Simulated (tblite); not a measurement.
**Single-point calculation, with input and output: Ga$_{2}$SbAs**

The run: single-point calculation of Ga$_{2}$SbAs (4 atoms in the cell). Method and program: GFN2-xTB tight binding on a periodic cluster of cells at the zone centre (tblite 0.8.0).

The structure was built on a prototype by a generator; it need not be a known phase. The run did not end well. The geometry comes from this level: r2SCAN (a point of a series of volumes). It belongs to a series of runs on one base structure; here: volume +6%.

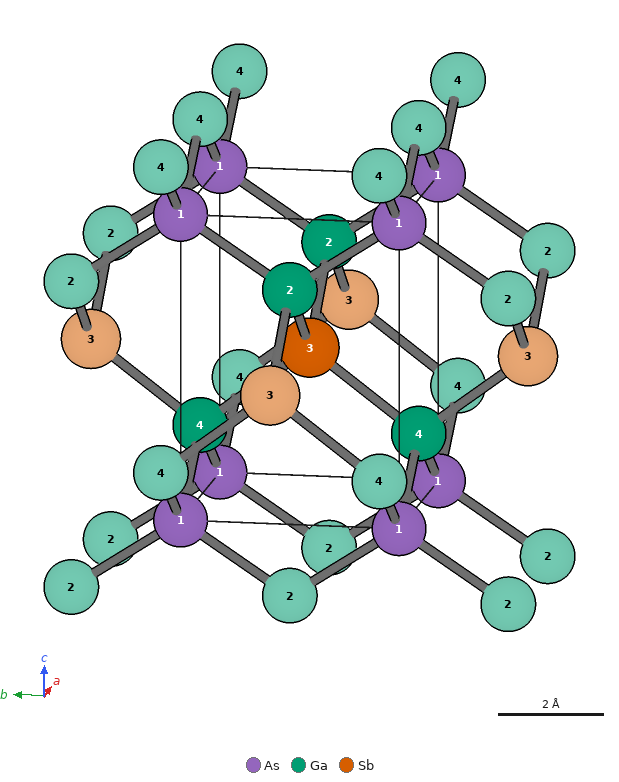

Figure 1. The structure as given in the input (ball-and-stick view of the cell of the calculation, seen at an oblique angle; neighbours outside the cell are drawn fainter; atoms are numbered from 1 in the order of the input). Near neighbours in the crystal (not all of them lie inside the picture): As has 4 Ga at 2.55 Å; Ga has 2 As at 2.55 Å and 2 Sb at 2.67 Å; Sb has 4 Ga at 2.67 Å.

**Outcome**

- outcome: not converged
- space group (tolerance 0.01 Å): P-4m2 (115)
- hardware: 1 thread of Arm Neoverse V2, 24 GiB of memory available, shared host
- wall time: 4.7 s
- peak memory: 0.099 GiB

The run did not converge. Its last values are not results.

**The input**
```python
import json
from ase import Atoms
from ase.build import make_supercell
from ase.units import Bohr, GPa, Hartree
from tblite.interface import Calculator

atoms = Atoms(['As', 'Ga', 'Sb', 'Ga'],
              cell=[[4.26027074, 0.0, 0.0], [0.0, 4.26027074, 0.0], [0.0, 0.0, 6.01245399]],
              scaled_positions=[[0.0, 0.0, 0.0], [0.0, 0.5, 0.767079607], [0.5, 0.5, 0.5], [0.5, 0.0, 0.232920393]],
              pbc=True)
cluster = make_supercell(atoms, [[2, 0, 0], [0, 2, 0], [0, 0, 2]])
calc = Calculator('GFN2-xTB', cluster.numbers, cluster.positions / Bohr, lattice=cluster.cell[:] / Bohr, periodic=cluster.pbc)
calc.set('temperature', 0.02 / Hartree)
calc.set('max-iter', 150)
res = calc.singlepoint()
levels = res.get('orbital-energies') * Hartree
nv = round(res.get('orbital-occupations').sum() / 2)
cells = len(cluster) // len(atoms)
out = {'energy_per_cell': res.get('energy') * Hartree / cells, 'homo': levels[nv - 1], 'lumo': levels[nv],
       'stress': (-res.get('virial') * Hartree / cluster.get_volume() / GPa).tolist(), 'charges': res.get('charges')[:len(atoms)].tolist(), 'electrons': 2 * nv / cells}
json.dump(out, open('results.json', 'w'))
for key, value in out.items():
    print(key, value)
```

Command:
```bash
python run.py
```

**Output**
```
------------------------------------------------------------
  cycle        total energy    energy error   density error
------------------------------------------------------------
      1     -53.88819991306  -5.4031594E+01   4.2802498E-01
      2     -47.25750289048   6.6306970E+00   4.8814847E-01
      3     -52.80516976192  -5.5476669E+00   5.5487945E-01
      4     -53.40351359819  -5.9834384E-01   4.2664496E-01
      5     -54.46368233387  -1.0601687E+00   3.5553165E-01
      6     -54.53755846255  -7.3876129E-02   3.1953260E-01
      7     -55.95298790307  -1.4154294E+00   2.9113007E-01
      8     -56.12154531668  -1.6855741E-01   1.5911878E-01
      9     -56.09607443174   2.5470885E-02   2.0265531E-01
     10     -56.09590903251   1.6539923E-04   2.1694130E-01
     11     -56.06251513431   3.3393898E-02   1.8196632E-01
     12     -55.96094534387   1.0156979E-01   2.4008167E-01
     13     -55.89526406638   6.5681277E-02   2.6240997E-01
     14     -55.85019851087   4.5065556E-02   2.7312327E-01
     15     -55.87766082304  -2.7462312E-02   2.7155267E-01
     16     -55.90908235264  -3.1421530E-02   2.6715537E-01
     17     -55.90763287500   1.4494776E-03   2.6733195E-01
     18     -55.90426334775   3.3695273E-03   2.6794489E-01
     19     -55.90606701894  -1.8036712E-03   2.6736737E-01
     20     -55.90566972872   3.9729022E-04   2.6749385E-01
     21     -55.88139746929   2.4272259E-02   2.7411629E-01
     22     -55.88155389917  -1.5642988E-04   2.7412024E-01
     23     -55.85592936866   2.5624531E-02   2.7656283E-01
     24     -55.85636947654  -4.4010787E-04   2.7707898E-01
     25     -55.85846305227  -2.0935757E-03   2.7738048E-01
     26     -55.86092023849  -2.4571862E-03   2.7796982E-01
     27     -55.86040162175   5.1861674E-04   2.7906833E-01
     28     -55.85000476374   1.0396858E-02   2.8313002E-01
     29     -55.85192599266  -1.9212289E-03   2.8243191E-01
     30     -55.85469940202  -2.7734094E-03   2.8067724E-01
     31     -55.89588544494  -4.1186043E-02   2.6504647E-01
     32     -55.89515440253   7.3104241E-04   2.6556437E-01
     33     -55.94292623007  -4.7771828E-02   2.4460438E-01
     34     -55.94573605659  -2.8098265E-03   2.4092990E-01
     35     -55.96401577307  -1.8279716E-02   2.3168183E-01
     36     -55.97135190714  -7.3361341E-03   2.2552336E-01
     37     -55.98581452661  -1.4462619E-02   2.1722415E-01
     38     -56.13585527051  -1.5004074E-01   1.6154571E-01
     39     -56.12330924535   1.2546025E-02   1.7070722E-01
     40     -56.11633045156   6.9787938E-03   1.7170785E-01
     41     -56.11848056050  -2.1501089E-03   1.7259511E-01
     42     -56.11740501220   1.0755483E-03   1.7435453E-01
     43     -56.11719778738   2.0722482E-04   1.7409817E-01
     44     -56.11775776250  -5.5997512E-04   1.7602530E-01
     45     -56.11924665692  -1.4888944E-03   1.7350770E-01
     46     -56.12705209837  -7.8054414E-03   1.8317715E-01
     47     -56.12570810197   1.3439964E-03   1.8425130E-01
     48     -56.13112390459  -5.4158026E-03   1.9588093E-01
     49     -56.12875357013   2.3703345E-03   1.9746331E-01
     50     -56.12804398936   7.0958077E-04   1.9671063E-01
     51     -56.12372322514   4.3207642E-03   1.9413041E-01
     52     -56.12419356947  -4.7034433E-04   1.9418879E-01
     53     -56.12108985952   3.1037099E-03   1.9067194E-01
     54     -56.11834757392   2.7422856E-03   1.8864797E-01
     55     -56.11825112435   9.6449572E-05   1.8889725E-01
     56     -56.11793954403   3.1158032E-04   1.8814902E-01
     57     -56.11783689900   1.0264503E-04   1.8774283E-01
     58     -56.11779738277   3.9516231E-05   1.8741451E-01
     59     -56.12093456857  -3.1371858E-03   1.9356345E-01
     60     -56.12149662607  -5.6205750E-04   1.8898189E-01
     61     -56.12839859787  -6.9019718E-03   1.8416416E-01
     62     -56.12765846036   7.4013751E-04   1.8631575E-01
     63     -56.13723335966  -9.5748993E-03   1.3086811E-01
     64     -56.12143572979   1.5797630E-02   1.1549305E-01
     65     -56.12232434109  -8.8861130E-04   1.2430849E-01
     66     -56.12196258543   3.6175567E-04   1.1641669E-01
     67     -56.13298593632  -1.1023351E-02   1.0433448E-01
     68     -56.12779138996   5.1945464E-03   1.0796416E-01
     69     -56.12911472671  -1.3233368E-03   1.0447163E-01
     70     -56.13324173683  -4.1270101E-03   8.5835619E-02
     71     -56.13324498036  -3.2435342E-06   8.3568126E-02
     72     -56.13783919697  -4.5942166E-03   7.2336659E-02
     73     -56.12813277948   9.7064175E-03   6.4474122E-02
     74     -56.13654801361  -8.4152341E-03   4.5494506E-02
     75     -56.13484139945   1.7066142E-03   5.3410775E-02
     76     -56.13235626917   2.4851303E-03   5.3440973E-02
     77     -56.13801075061  -5.6544814E-03   5.5139754E-02
     78     -56.13733860330   6.7214731E-04   3.8558627E-02
     79     -56.13790077385  -5.6217055E-04   5.4926871E-02
     80     -56.13710902139   7.9175247E-04   6.7159043E-02
     81     -56.13787099473  -7.6197334E-04   5.0664523E-02
     82     -56.13704715440   8.2384032E-04   6.2610020E-02
     83     -56.13437358805   2.6735664E-03   8.2639983E-02
     84     -56.13769371959  -3.3201315E-03   3.8643466E-02
     85     -56.13706944587   6.2427372E-04   4.3694836E-02
     86     -56.13512921587   1.9402300E-03   6.2694820E-02
     87     -56.13788527234  -2.7560565E-03   2.1286579E-02
     88     -56.13801288297  -1.2761062E-04   1.6062679E-02
     89     -56.13798045242   3.2430547E-05   1.4480741E-02
     90     -56.13790861749   7.1834926E-05   1.6971166E-02
     91     -56.13811908794  -2.1047044E-04   1.3380933E-02
     92     -56.13812059867  -1.5107356E-06   1.3513832E-02
     93     -56.13809789128   2.2707391E-05   1.6620451E-02
     94     -56.13812064114  -2.2749864E-05   1.4972670E-02
     95     -56.13798161693   1.3902422E-04   1.8895884E-02
     96     -56.13784668944   1.3492748E-04   2.0725332E-02
     97     -56.13768104579   1.6564365E-04   2.4180506E-02
     98     -56.13811746170  -4.3641591E-04   1.5133777E-02
     99     -56.13740163211   7.1582959E-04   2.5610651E-02
    100     -56.13792383016  -5.2219805E-04   1.5376507E-02
    101     -56.13790858343   1.5246737E-05   1.5784630E-02
    102     -56.13766356734   2.4501609E-04   2.0486548E-02
    103     -56.13776202795  -9.8460613E-05   1.8537904E-02
    104     -56.13776497620  -2.9482496E-06   1.8490881E-02
    105     -56.13741566692   3.4930929E-04   2.4568282E-02
    106     -56.13753840888  -1.2274196E-04   2.1034304E-02
    107     -56.13751746933   2.0939549E-05   2.1427929E-02
    108     -56.13766486286  -1.4739354E-04   1.7232155E-02
    109     -56.13797022552  -3.0536265E-04   1.2273792E-02
    110     -56.13809145205  -1.2122653E-04   8.6905021E-03
    111     -56.13808255738   8.8946639E-06   9.1268630E-03
    112     -56.13803564292   4.6914462E-05   1.0508196E-02
    113     -56.13809469286  -5.9049943E-05   7.5900426E-03
    114     -56.13809570572  -1.0128553E-06   7.5546490E-03
    115     -56.13799632230   9.9383417E-05   1.1378401E-02
    116     -56.13804140253  -4.5080230E-05   9.5373988E-03
    117     -56.13813977598  -9.8373451E-05   2.5156933E-03
    118     -56.13813271654   7.0594456E-06   3.7368801E-03
    119     -56.13813442406  -1.7075192E-06   3.5757491E-03
    120     -56.13814739928  -1.2975222E-05   9.2731799E-04
    121     -56.13814706992   3.2935781E-07   1.2130396E-03
    122     -56.13814700257   6.7353042E-08   1.2179506E-03
    123     -56.13814600113   1.0014383E-06   1.6208000E-03
    124     -56.13814085992   5.1412044E-06   2.9598483E-03
    125     -56.13814232953  -1.4696071E-06   2.4203469E-03
    126     -56.13814265104  -3.2150560E-07   2.3205427E-03
    127     -56.13814153148   1.1195536E-06   2.5336337E-03
    128     -56.13814020747   1.3240174E-06   2.7178344E-03
    129     -56.13814078020  -5.7273704E-07   2.6103019E-03
    130     -56.13814092639  -1.4618786E-07   2.5851370E-03
    131     -56.13814132882  -4.0242929E-07   2.5152858E-03
    132     -56.13813967258   1.6562412E-06   2.7853479E-03
    133     -56.13814080848  -1.1359023E-06   2.5656103E-03
    134     -56.13814081246  -3.9797570E-09   2.5636283E-03
    135     -56.13814120264  -3.9017642E-07   2.4257806E-03
    136     -56.13814279979  -1.5971473E-06   2.1609319E-03
    137     -56.13814230157   4.9821237E-07   2.2700081E-03
    138     -56.13814234121  -3.9635246E-08   2.2680532E-03
    139     -56.13814224710   9.4109339E-08   2.2879476E-03
    140     -56.13814226968  -2.2579947E-08   2.2824352E-03
    141     -56.13814213536   1.3431665E-07   2.3072584E-03
    142     -56.13814213573  -3.6931169E-10   2.3083342E-03
    143     -56.13814133817   7.9756597E-07   2.4280719E-03
    144     -56.13814117020   1.6796728E-07   2.4607753E-03
    145     -56.13814098812   1.8207345E-07   2.4791421E-03
    146     -56.13814260958  -1.6214538E-06   2.1625509E-03
    147     -56.13814257262   3.6960813E-08   2.1844924E-03
    148     -56.13814313977  -5.6714744E-07   2.0624262E-03
    149     -56.13814232222   8.1754771E-07   2.2622655E-03
    150     -56.13814280093  -4.7871411E-07   2.1746230E-03
------------------------------------------------------------

 total:                                   3.959 sec
tblite.exceptions.TBLiteRuntimeError: SCF not converged in 150 cycles
```
